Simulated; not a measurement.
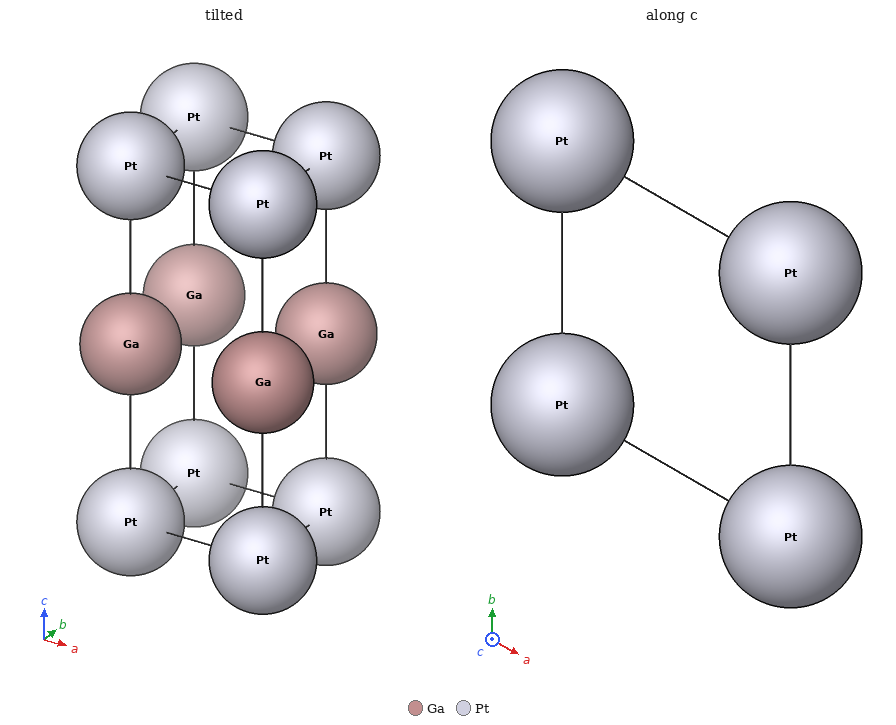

Crystal structure, spheres-only style, seen slightly off an axis and along the c axis. The conventional unit cell is outlined; an atom on or near a face, edge or corner is repeated at each equivalent position. Cell: a = 2.78 Å, b = 2.78 Å, c = 5.13 Å, α = 90.00°, β = 90.00°, γ = 120.00°.

The cell started as a random cell made by a generator, so it need not be a real form of the compound. Earlier steps of the study, as a rule a relaxation of our own, may have changed the cell and positions, so they can lie some per cent off the listed ones. It went into a calculation with the program.

**Notes on the structure:**

Chemical formula GaPt. Space group P6/mmm (No. 191), lattice primitive hexagonal. In the cell are 1 Ga, 1 Pt, which makes 1 formula unit. Each Ga has six Ga and two Pt (about 2.8 Å to Ga, 2.6 Å to Pt). Pt is coordinated by six Pt and two Ga (about 2.8 Å to Pt, 2.6 Å to Ga).

Calculation details: DFT PBE, scalar-relativistic, plane waves, PAW; wavefunction cutoff 420 eV, a 24×24×12 sampling of the Brillouin zone, Gaussian smearing of 0.1 eV, no spin polarisation.

**What does the calculation say: metal or gapped?**

No gap: in this calculation bands cross the Fermi level.

**What net charge does each kind of atom have (Bader)?**

Ga +0.34 e; Pt -0.34 e.

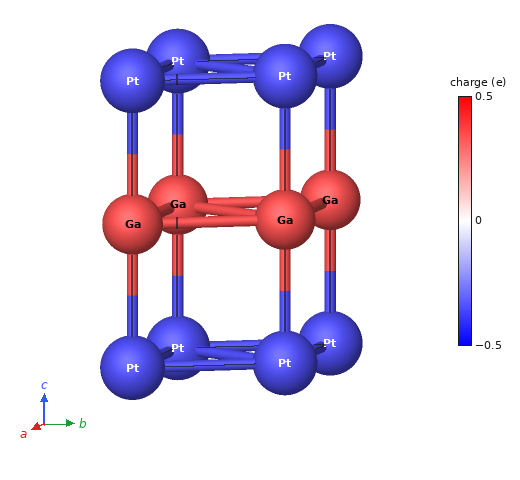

The atoms coloured by those charges. The run's cell of 2 atoms is drawn.

**Is the structure relaxed at this level of theory?**

Yes. All forces vanish to within 0.01 eV/Å. The pressure is 0.0 GPa, close to zero.

The PBE single point behind this (2 atoms in its input) took 94 s on one thread of Intel Xeon at 2.5 GHz (Skylake/Cascade Lake), with a peak memory of 0.63 GiB. The command was `dft run input.yaml --threads 1 --pin off --max-ram 2560MiB --backend cpu --events-out ev --progress --plain --runs-dir out`. The host was shared, and the program was a development build.
